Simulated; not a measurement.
# Density-of-states calculation, with input and output: HfO2

- system: HfO2 (P1, 15 atoms in the cell)
- method: DFT PBE, scalar-relativistic, plane waves, PAW, no spin polarisation

The structure was built on a prototype by a generator; it need not be a known phase. It belongs to a series of runs on one base structure; here: the last frame of the dynamics, relaxed. Figures and captions count atoms from 1; the log counts them from 0 in places.

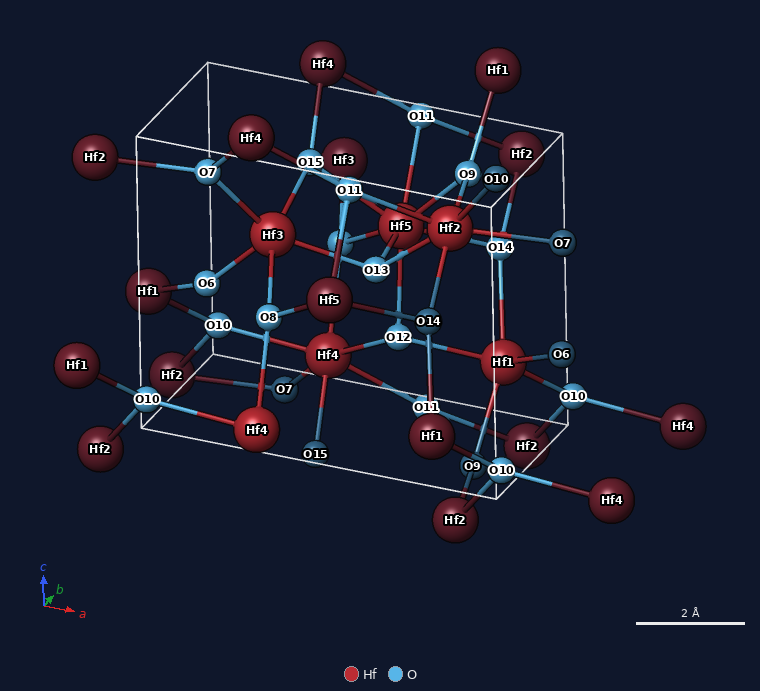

**Figure 1.** The structure as given in the input (ball-and-stick view of the cell of the calculation, seen slightly off an axis; neighbours outside the cell are drawn fainter; atoms are numbered from 1 in the order of the input). An atom can appear more than once, as a periodic image. Near neighbours in the periodic cell (some may lie outside the picture): Hf has 5 O at 1.94 to 2.15 Å; Hf has 6 O at 2.04 to 2.25 Å; Hf has 7 O at 2.10 to 2.34 Å; O has 2 Hf at 1.94 Å; O has 3 Hf at 2.02 to 2.34 Å.

## The input
```yaml
crystal:
  lattice:
    - [6.659458, 0.672158, -0.646401]
    - [0.639796, 5.672598, -0.169737]
    - [-0.663008, -0.185574, 5.672753]
  atoms:
    - { symbol: Hf, position: [0.8704355812, 0.7575923997, 0.2455299513] }
    - { symbol: Hf, position: [0.8414049589, 0.2002453119, 0.8393306102] }
    - { symbol: Hf, position: [0.3079528736, 0.3541306301, 0.648711367] }
    - { symbol: Hf, position: [0.3360024364, 0.9486914938, 0.0903576258] }
    - { symbol: Hf, position: [0.5887304316, 0.7548946202, 0.6451196694] }
    - { symbol: O, position: [0.0890912001, 0.4999352465, 0.3910113551] }
    - { symbol: O, position: [0.1553149706, 0.2214426421, 0.8602398754] }
    - { symbol: O, position: [0.3585321135, 0.035431677, 0.4586148196] }
    - { symbol: O, position: [0.8185460512, 0.5684227705, 0.9264787543] }
    - { symbol: O, position: [0.021887157, 0.9697037697, 0.1118404638] }
    - { symbol: O, position: [0.5880172306, 0.0567844881, 0.9457043091] }
    - { symbol: O, position: [0.5867827127, 0.6995915884, 0.2771811158] }
    - { symbol: O, position: [0.5910254024, 0.3868441658, 0.5894729699] }
    - { symbol: O, position: [0.8310885478, 0.9288336108, 0.5862459534] }
    - { symbol: O, position: [0.3466772011, 0.6953324507, 0.8195265534] }
basis:
  ecutwfc: 420
kpoints:
  mp_grid: { grid: [4, 4, 4] }
hamiltonian:
  xc: pbe
scf:
  occupations: { method: gaussian, width: 0.02 }
  n_extra_bands: 8
output:
  forces: true
  stress: true
  eigenvalues: true
  populations: true
  dos:
    method: { smearing: { sigma: 0.1, scheme: gaussian } }
    projected: true
    de: 0.02
  write_density: true
  write_potential: true
  elf: true
  volumetric_format: npy
```

Launched with:
```bash
dft run input.yaml --threads 2 --pin off --max-ram 5120MiB --backend cpu --events-out ev --progress --plain --runs-dir out
```

## Output
```
scf.n_extra_bands = 8 over 95 filled bands (N_el = 190.0): the run solves 103 bands
Engine: dft, x86_64-unknown-linux-gnu
Pseudopotentials: kind: paw
Pseudopotential: Hf, paw, valence charge 26, recommended cutoff 420 eV (normal), Hf.paw
Pseudopotential: O, paw, valence charge 6, recommended cutoff 420 eV (normal), O.paw
Functional definition: PBE
  parameter kappa = 0.804
  parameter beta = 0.06672455060314922
  exchange = pbe_x(kappa = kappa, mu = beta*pi^2/3)
  correlation = pbe_c(beta = beta)
Crystal: 15 atoms, lattice volume = 209.368 Å³
Basis set: ecut = 420 eV, 4071 PW (Γ), exchange–correlation on 90×80×80 points (8 copies of the dense FFT grid, shifted against one another)
Bands: 103, of which v1, the nominal top of the filled ones, is band 95 counted from 1 (94 counted from 0)
Symmetry: 1 space group operations
Space group: P1 (ITA 1), of the structure as read, at distance tolerance 5.9e-5 Å
k-points: 36 of 64 (time reversal used)
Non-local potential: Hf, projectors of the file, l = 0: 3, l = 1: 2, l = 2: 2, l = 3: 3
Non-local potential: O, projectors of the file, l = 0: 2, l = 1: 2, l = 2: 1
PAW form: soft (Blöchl's): semilocal exchange-correlation on the pseudo side does not see the compensation charge
PAW one-centre angular grid: Hf, 590 points (default); XC on 64 Gauss nodes
PAW one-centre angular grid: O, 110 points (default); XC on 64 Gauss nodes
Initial density: superposition of atomic densities (neutral atoms: chi_scale 0, normalization atom), corrected by the library's trained network
Initial wavefunctions: pseudopotential atomic-orbital guess
Functional: x = pbe(κ = 0.804, μ = 0.2195149727645171), c = pbe(β = 0.06672455060314922)
SCF iter   1: F=—  HF=-84306.232940 eV  |F-HF|=—  |Δ(HF+E_count)|=         —  Δρ=3.73e-3  dr2=2.66e-2  ethr=1.77e-3  ⟨swp⟩=5.0  Hψ=12446  notcnv=0
preconditioner: auto → Resta (q_TF=auto, 2.685 Å⁻¹)  ε∞=5.3  [insulator: Δε(μ)=4.053 eV  Ē_g=16.564 eV  σ=0.020 eV  W_gap=1.00  n_scr=74 (ndim 8)  ℏωp=34.4 eV  f_vac=0.190  D(μ)=0.00/eV (n_scr^D=0)  ε∞_Penn≈5.3]
SCF iter   2: F=—  HF=-84306.230357 eV  |F-HF|=—  |Δ(HF+E_count)|=   2.58e-3  Δρ=1.90e-3  dr2=5.52e-3  ethr=1.40e-5  ⟨swp⟩=2.0  Hψ=7471  notcnv=0  defer=89
SCF iter   3: F=—  HF=-84306.230736 eV  |F-HF|=—  |Δ(HF+E_count)|=   3.79e-4  Δρ=7.83e-4  dr2=1.78e-3  ethr=2.90e-6  ⟨swp⟩=2.0  Hψ=6022  notcnv=0  defer=89
SCF iter   4: F=—  HF=-84306.230815 eV  |F-HF|=—  |Δ(HF+E_count)|=   7.92e-5  Δρ=2.30e-4  dr2=1.73e-4  ethr=9.37e-7  ⟨swp⟩=2.0  Hψ=5294  notcnv=0  defer=89
SCF iter   5: F=—  HF=-84306.230879 eV  |F-HF|=—  |Δ(HF+E_count)|=   6.40e-5  Δρ=1.36e-4  dr2=3.75e-5  ethr=9.12e-8  ⟨swp⟩=2.0  Hψ=6931  notcnv=0  defer=89
SCF iter   6: F=—  HF=-84306.230729 eV  |F-HF|=—  |Δ(HF+E_count)|=   1.50e-4  Δρ=5.01e-5  dr2=6.70e-6  ethr=1.98e-8  ⟨swp⟩=2.0  Hψ=6953  notcnv=0  defer=89
SCF iter   7: F=—  HF=-84306.230733 eV  |F-HF|=—  |Δ(HF+E_count)|=   4.26e-6  Δρ=2.03e-5  dr2=1.42e-6  ethr=3.52e-9  ⟨swp⟩=2.0  Hψ=6972  notcnv=0  defer=89
SCF iter   8: F=—  HF=-84306.230735 eV  |F-HF|=—  |Δ(HF+E_count)|=   1.79e-6  Δρ=1.69e-5  dr2=5.16e-7  ethr=7.50e-10  ⟨swp⟩=2.0  Hψ=6970  notcnv=0  defer=89
SCF iter   9: F=-84306.230735 eV  HF=-84306.230735 eV  |F-HF|=4.81e-8  |Δ(HF+E_count)|=   1.61e-8  Δρ=3.65e-6  dr2=4.05e-8  ethr=5.26e-11  ⟨swp⟩=11.6  Hψ=31615  notcnv=0
SCF 1 converged in 9 iterations: F = -84306.230735 eV  dr2 = 4.05e-8
  greatest PAW one-centre occupation: 0.999 electrons in one spin orbital (limit 2), on the Hf atom at site 1 (counted from 0), in its partial waves of l = 0
```

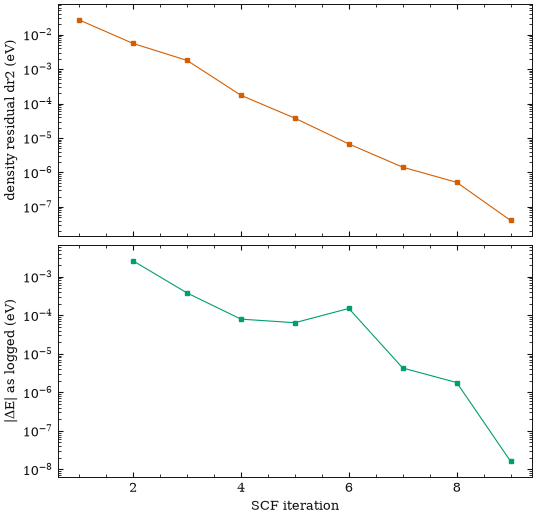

**Figure 2.** Convergence of the self-consistent field: density residual dr2 and size of the energy change against the SCF iteration. The residual falls at every step.

```
SCF converged after 9 iterations
Free energy (F): -84306.230735 eV
Harris-Foulkes:  -84306.230735 eV  (|F-HF|=4.81e-8)
Internal energy: -84306.230735 eV  (E = F + TS)
E sigma→0 (E₀):  -84306.230735 eV
Fermi energy:    12.553354 eV
--- Per-component energies (eV) ---
  E_band       = -655.075853
  E_kinetic    = 3852.032236
  E_local      = -36651.552978  (includes V_loc(G=0)·N_el)
  E_nonlocal   = -5734.543497
  E_hartree    = 16691.048001
  E_xc         = -2235.311273
  E_vxc        = -2268.612158  (∫ρ·V_xc dr)
  E_paw        = -36217.495511  (= ΣΔE_a)
  E_vpaw       = 6765.494455  (= ΣTr[D̂ρ^β])
  E_aug_tail   = 0.024655  (compensation charges beyond the density's cutoff)
  E_ewald      = -24010.432368
  E_smearing   = -0.000000  (= −TS)
  E_closure    = 0.000000  (closes the sum)
  Σ components = -84306.230735   (vs F -84306.230735, Δ=0.00e0)
--- Forces (eV/Å), atoms counted from 1 ---
  atom   1  Hf    -0.00223626     0.01483488    -0.00532033
  atom   2  Hf    -0.00821440    -0.00649986    -0.00917492
  atom   3  Hf     0.00174396    -0.00647250     0.01673634
  atom   4  Hf     0.00931919    -0.00526787    -0.00329847
  atom   5  Hf     0.00023675     0.01763564     0.01971557
  atom   6  O     -0.00174569    -0.00583621    -0.00753230
  atom   7  O      0.00207566     0.00746465     0.00643245
  atom   8  O     -0.00495141    -0.00188811    -0.01381094
  atom   9  O      0.00740859    -0.01104395    -0.00341016
  atom  10  O     -0.00443892     0.00611787     0.00606287
  atom  11  O      0.00198064    -0.00792080    -0.00553440
  atom  12  O      0.00359098     0.00610588     0.00100804
  atom  13  O     -0.00255603    -0.00009885     0.00637148
  atom  14  O      0.00971727    -0.00498390    -0.00195195
  atom  15  O     -0.01193065    -0.00214059    -0.00628514
  max |Σ_I F_I| component: 8.14e-6 eV/Å
--- Stress (GPa, compression-positive) ---
        0.104270       0.004423       0.018884
        0.004423       0.026534      -0.016142
        0.018884      -0.016142       0.000279
  P = ⅓ Tr σ = 0.0437 GPa (0.437 kbar)
--- Band table (eV; the first three rows and the last of 36) ---
  k-point 0: bands = ["-50.0794", "-50.0732", "-49.7270", "-49.5889", "-49.5875", "-18.9712", "-18.9424", "-18.9214", "-18.8956", "-18.8560", "-18.7434", "-18.6081", "-18.6007", "-18.5422", "-18.5097", "-18.4317", "-18.3879", "-18.3705", "-18.3224", "-18.2438", "-6.9930", "-5.9898", "-5.9777", "-5.8288", "-5.7633", "-5.5228", "-5.4298", "-5.3744", "-5.2959", "-5.0869", "0.0080", "0.0161", "0.0183", "0.0251", "0.0287", "0.0315", "0.0491", "0.0618", "0.0699", "0.0838", "0.1087", "0.1128", "0.1193", "0.1262", "0.3706", "0.3716", "0.4017", "0.4142", "0.4187", "0.4358", "0.4373", "0.5052", "0.5409", "0.5460", "0.5577", "0.5584", "0.5628", "0.5655", "0.5750", "0.5767", "0.5960", "0.6004", "0.6017", "0.6056", "0.6160", "5.9052", "6.0686", "6.3922", "6.5040", "6.7534", "6.9128", "7.0803", "7.1875", "7.3030", "7.3597", "7.4156", "7.6999", "7.7063", "8.0229", "8.2419", "8.3901", "8.4998", "8.6676", "8.7797", "8.9070", "9.0104", "9.0877", "9.2273", "9.3923", "9.5498", "9.7232", "9.9829", "10.0894", "10.1806", "10.5495", "14.5572", "15.0341", "15.4635", "15.6868", "15.9361", "16.0882", "16.1388", "16.3505"]
  k-point 1: bands = ["-50.0793", "-50.0732", "-49.7270", "-49.5890", "-49.5875", "-18.9849", "-18.9413", "-18.9183", "-18.8766", "-18.8537", "-18.7557", "-18.6187", "-18.5997", "-18.5358", "-18.4784", "-18.4498", "-18.3896", "-18.3630", "-18.3278", "-18.2567", "-6.8513", "-6.0887", "-5.9328", "-5.7908", "-5.7577", "-5.5528", "-5.4298", "-5.3628", "-5.3219", "-5.1981", "0.0081", "0.0158", "0.0181", "0.0252", "0.0287", "0.0315", "0.0489", "0.0609", "0.0712", "0.0838", "0.1089", "0.1129", "0.1191", "0.1262", "0.3707", "0.3717", "0.4018", "0.4145", "0.4197", "0.4356", "0.4383", "0.5046", "0.5410", "0.5467", "0.5552", "0.5575", "0.5628", "0.5657", "0.5728", "0.5774", "0.5955", "0.5995", "0.6017", "0.6065", "0.6144", "5.8844", "6.0648", "6.4216", "6.5461", "6.8115", "6.9021", "7.0681", "7.1347", "7.2108", "7.3928", "7.4810", "7.6850", "7.8758", "8.0348", "8.1972", "8.3037", "8.4740", "8.6131", "8.8413", "8.9159", "9.0255", "9.1079", "9.3291", "9.4106", "9.5644", "9.5880", "9.9364", "10.0304", "10.1628", "10.4428", "14.8196", "15.0359", "15.4428", "15.7084", "15.7883", "16.0437", "16.2061", "16.3046"]
  k-point 2: bands = ["-50.0792", "-50.0732", "-49.7269", "-49.5890", "-49.5875", "-18.9931", "-18.9402", "-18.9154", "-18.8671", "-18.8540", "-18.7637", "-18.6039", "-18.5995", "-18.5259", "-18.4917", "-18.4531", "-18.3908", "-18.3511", "-18.3371", "-18.2663", "-6.6415", "-6.2410", "-5.9078", "-5.7676", "-5.6871", "-5.5536", "-5.4939", "-5.3932", "-5.3670", "-5.2581", "0.0082", "0.0156", "0.0179", "0.0254", "0.0287", "0.0316", "0.0487", "0.0600", "0.0723", "0.0838", "0.1090", "0.1131", "0.1189", "0.1263", "0.3705", "0.3719", "0.4020", "0.4155", "0.4200", "0.4359", "0.4389", "0.5040", "0.5408", "0.5472", "0.5531", "0.5565", "0.5629", "0.5658", "0.5712", "0.5774", "0.5954", "0.5978", "0.6017", "0.6086", "0.6122", "5.8677", "6.0661", "6.3979", "6.6956", "6.7288", "6.8323", "7.0076", "7.0799", "7.4094", "7.4818", "7.5701", "7.6884", "7.8649", "8.0047", "8.1897", "8.3705", "8.4899", "8.5687", "8.8107", "8.8668", "9.0308", "9.0493", "9.2992", "9.3364", "9.5053", "9.5927", "9.9646", "10.0653", "10.1133", "10.4030", "14.9456", "15.1437", "15.3961", "15.6694", "15.9160", "15.9576", "16.1415", "16.3153"]
  k-point 35: bands = ["-50.0791", "-50.0732", "-49.7268", "-49.5893", "-49.5874", "-18.9698", "-18.9623", "-18.9189", "-18.8674", "-18.8545", "-18.7774", "-18.6103", "-18.5950", "-18.5120", "-18.4900", "-18.4552", "-18.3599", "-18.3496", "-18.3409", "-18.2921", "-6.2209", "-6.2200", "-6.0378", "-5.9199", "-5.9100", "-5.6428", "-5.5685", "-5.3677", "-5.3147", "-5.1100", "0.0080", "0.0162", "0.0183", "0.0271", "0.0291", "0.0318", "0.0553", "0.0602", "0.0677", "0.0751", "0.1101", "0.1127", "0.1182", "0.1324", "0.3714", "0.3715", "0.4029", "0.4162", "0.4198", "0.4377", "0.4395", "0.5014", "0.5418", "0.5476", "0.5557", "0.5572", "0.5628", "0.5656", "0.5691", "0.5737", "0.5932", "0.6008", "0.6075", "0.6091", "0.6162", "5.8687", "6.2029", "6.3065", "6.5415", "6.6945", "6.9177", "7.0211", "7.0821", "7.2421", "7.2882", "7.5009", "7.6287", "7.6867", "7.7453", "7.9675", "8.1551", "8.6154", "8.6708", "9.0013", "9.0672", "9.1308", "9.1934", "9.3550", "9.4580", "9.5757", "9.8993", "10.1106", "10.2194", "10.2466", "10.3146", "14.7500", "15.3831", "15.4614", "15.5977", "15.7755", "15.8309", "16.1043", "16.3440"]
--- Löwdin populations: 15 sites ---
  site symbol       q [e]
     0     Hf     24.5753
     1     Hf     24.5255
     2     Hf     24.5757
     3     Hf     24.5248
     4     Hf     24.6016
     5      O      6.6134
     6      O      6.6631
     7      O      6.6755
     8      O      6.6757
     9      O      6.6633
    10      O      6.7531
    11      O      6.6481
    12      O      6.6481
    13      O      6.6773
    14      O      6.6771
  spilling = 0.002645 (of n_electrons = 190.000000)
```

## File populations.tsv
```
# site	symbol	l	j	q
# orbitals = lowdin
# n_electrons = 190.000000
# spilling = 0.002645
0	Hf	0_5S	-	1.971115
0	Hf	0_6S	-	0.428910
0	Hf	1_5P	-	5.976628
0	Hf	2_5D	-	2.203955
0	Hf	3_4F	-	13.994681
1	Hf	0_5S	-	1.971642
1	Hf	0_6S	-	0.431140
1	Hf	1_5P	-	5.983368
1	Hf	2_5D	-	2.142842
1	Hf	3_4F	-	13.996539
2	Hf	0_5S	-	1.971061
2	Hf	0_6S	-	0.429311
2	Hf	1_5P	-	5.976799
2	Hf	2_5D	-	2.203762
2	Hf	3_4F	-	13.994743
3	Hf	0_5S	-	1.971672
3	Hf	0_6S	-	0.431000
3	Hf	1_5P	-	5.983357
3	Hf	2_5D	-	2.142199
3	Hf	3_4F	-	13.996535
4	Hf	0_5S	-	1.968456
4	Hf	0_6S	-	0.432816
4	Hf	1_5P	-	5.984944
4	Hf	2_5D	-	2.219044
4	Hf	3_4F	-	13.996299
5	O	0_2S	-	1.698109
5	O	1_2P	-	4.915249
6	O	0_2S	-	1.691459
6	O	1_2P	-	4.971656
7	O	0_2S	-	1.699845
7	O	1_2P	-	4.975627
8	O	0_2S	-	1.699851
8	O	1_2P	-	4.975840
9	O	0_2S	-	1.691622
9	O	1_2P	-	4.971685
10	O	0_2S	-	1.739728
10	O	1_2P	-	5.013405
11	O	0_2S	-	1.704747
11	O	1_2P	-	4.943307
12	O	0_2S	-	1.704918
12	O	1_2P	-	4.943208
13	O	0_2S	-	1.708782
13	O	1_2P	-	4.968500
14	O	0_2S	-	1.708757
14	O	1_2P	-	4.968334
```

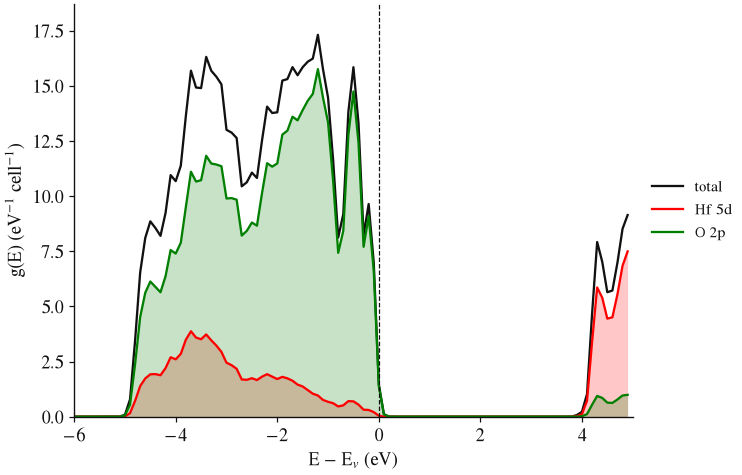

**Figure 3.** Density of states (projected on Löwdin-orthogonalised atomic shells), with energies from the valence-band top. There is a gap of 4.01 eV on the k-point mesh.

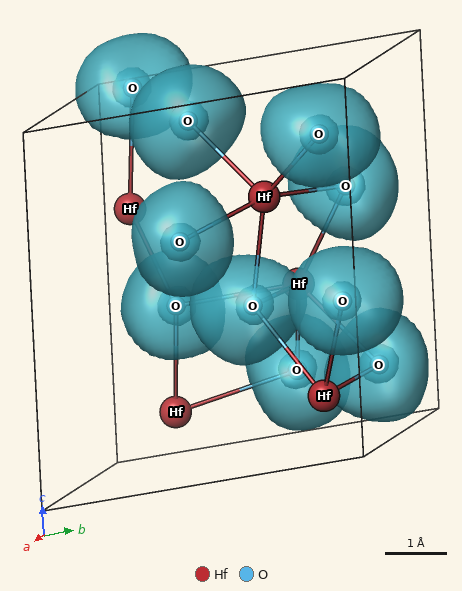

**Figure 4.** Isosurface of the electron localisation function at 0.65 (cyan), seen slightly off an axis. Only the valence region is drawn (cores and ρ < 0.01 e/Å³ removed). Sticks mark near contacts. The outline is the cell set on symmetry axes. Along the contacts the grid gives the following. Hf–O (1.94 Å): the ELF peaks at about 0.80 in the valence shell of O, 0.6 Å from its nucleus, and drops to about 0.25 between the two atoms. Hf–O (2.02 Å): the ELF peaks at about 0.85 in the valence shell of O, 0.6 Å from its nucleus, and drops to about 0.20 between the two atoms. The plotted fields are those of the smooth pseudo-waves, so they aren't physical inside the PAW spheres.

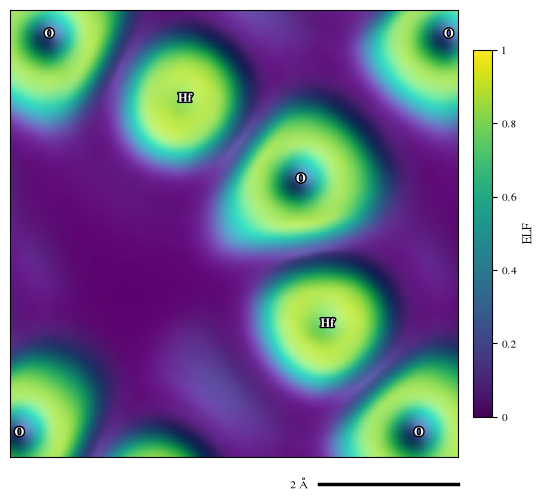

**Figure 5.** Electron localisation function on the (001) plane of the conventional cell. Hf–O (2.04 Å): the ELF peaks at about 0.80 in the valence shell of O, 0.6 Å from its nucleus, and drops to about 0.20 between the two atoms. Hf–O (2.11 Å): the ELF peaks at about 0.85 in the valence shell of O, 0.6 Å from its nucleus, and drops to about 0.20 between the two atoms. Hf–O (2.15 Å): the ELF peaks at about 0.85 in the valence shell of O, 0.6 Å from its nucleus, and drops to about 0.15 between the two atoms. The strong features right at Hf lie inside the PAW spheres (semicore, d or f shells) and say nothing about bonding.

## Summary

| quantity | value |
| --- | --- |
| outcome | converged |
| space group (tolerance 0.01 Å) | P1 (1) |
| electrons treated | 190 |
| free energy | −84306.2307 eV |
| Fermi energy | 12.553 eV |
| gap on the k-point mesh | 4.01 eV |
| pressure | 0.04 GPa |
| largest force (length of the vector) | 0.026 eV/Å |
| hardware | 2 threads of Intel Xeon @ 2.70GHz, 189 GiB of memory available, shared host |
| wall time | 56 s (CPU time 1.8 min) |
| peak memory | 0.89 GiB |

## Notes

Spin–orbit coupling is left out, which matters for Hf.
